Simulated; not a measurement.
This input was run:

```
crystal:
  lattice:
    - [6.2133463723, 0.0, 0.0]
    - [-3.1066731861, 5.3809158009, 0.0]
    - [0.0, 0.0, 24.5122051295]
  atoms:
    - { symbol: Mg, position: [0.0, 0.0, 0.3109466155] }
    - { symbol: La, position: [0.3333333333, 0.6666666667, 0.339773655] }
    - { symbol: Mg, position: [0.8327822109, 0.1672177891, 0.4107965137] }
    - { symbol: Mg, position: [0.8327822109, 0.6655644217, 0.4107965137] }
    - { symbol: Mg, position: [0.3344355783, 0.1672177891, 0.4107965137] }
    - { symbol: La, position: [0.3333333333, 0.6666666667, 0.4787991314] }
    - { symbol: Mg, position: [0.6666666667, 0.3333333333, 0.5140341483] }
    - { symbol: La, position: [0.0, 0.0, 0.5456888659] }
    - { symbol: Mg, position: [0.4977732352, 0.5022267648, 0.615966367] }
    - { symbol: Mg, position: [0.4977732352, -0.0044535296, 0.615966367] }
    - { symbol: Mg, position: [0.0044535296, 0.5022267648, 0.615966367] }
    - { symbol: La, position: [0.0, 0.0, 0.6787276147] }
basis:
  ecutwfc: 420
kpoints:
  mp_grid: { grid: [6, 6, 1] }
  band_path:
    path:
      - [0.5, 0, 0]
      - [0, 0, 0]
      - [0.3333333333333, 0.3333333333333, 0]
      - [0.5, 0, 0]
    npoints: 12
hamiltonian:
  xc: pbe
scf:
  occupations: { method: gaussian, width: 0.1 }
  n_extra_bands: 100
output:
  forces: true
  eigenvalues: true
  hubbard: { sites: [{ species: La, l: f }] }
  populations: true
  fatbands: true
  write_density: true
  write_potential: true
  elf: true
  volumetric_format: npy
magnetization:
  noncollinear: true
  spin_orbit: true
efield:
  axis: 3
  dipole_correction: true
  ramp_width: 0.04
```

Launched with:
```bash
dft run input.yaml --threads 4 --pin off --max-ram 10240MiB --backend cpu --events-out ev --progress --plain --runs-dir out
```

What does the calculation give for the electronic structure? The path is M–Γ–K–M.

A metal: 8 spinor bands cross the Fermi level along this path (the two partners of a degenerate pair count as two). Bands cross the Fermi level on every line of the path. 40 bands within 1.5 eV of the Fermi level are narrower than 0.3 eV along the path; they lie between 0.5 and 1.6 eV and signal localised states.

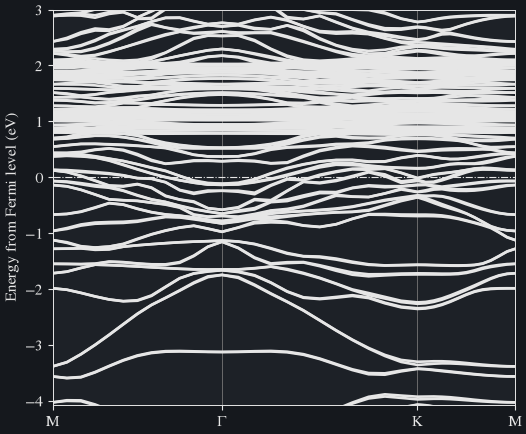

Band structure. Energies are counted from the Fermi level.

Timing: the PBE single point with spin-orbit coupling behind this (12 atoms in its input) took 12 min on 4 threads of Intel Xeon Platinum 8375C (Ice Lake), with a peak memory of 9.1 GiB. The host was shared, so the time is rough. The program was a development build.
